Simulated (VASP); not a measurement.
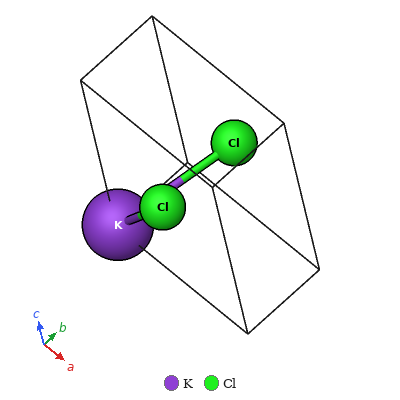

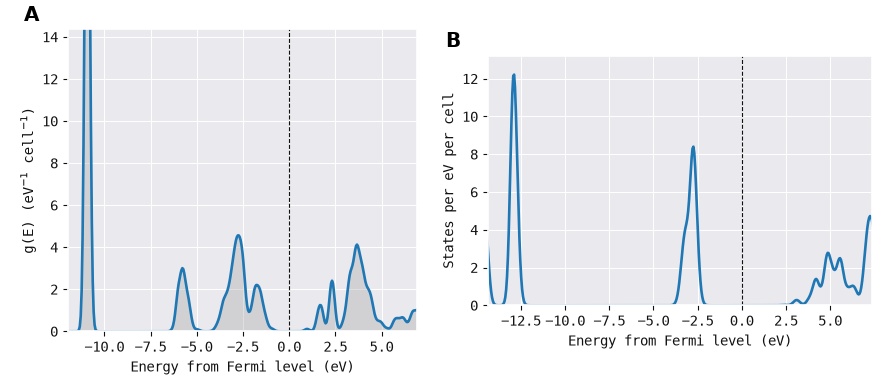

The first picture shows a structure, the second two computed total densities of states of different materials (energies from the Fermi level, put mid-gap where there is a gap; curves built from the levels of the k mesh are broadened by Gaussians of 0.3 to 0.4 eV). The structure was calculated with DFT, LDA, plane waves, PAW (VASP 6.6.1).

Question: Which plot belongs to the structure shown?

Answer: B. The structure is KCl, space group P1 (No. 1), 2 atoms in the cell, rocksalt type, strained and displaced, and the calculation gives a gap of 4.8 eV. The other plot: A is TlBr, space group P1 (No. 1), 2 atoms in the cell, rocksalt type, strained and displaced (LDA, gap 1.8 eV).

Run times: of two timed runs behind this (LDA single point; inputs of 2 atoms), the shorter took 1.8 min of wall time and the longer 2 min, on one MPI rank of Intel Xeon Platinum 8488C. The hosts were shared with other jobs, which can slow a run.
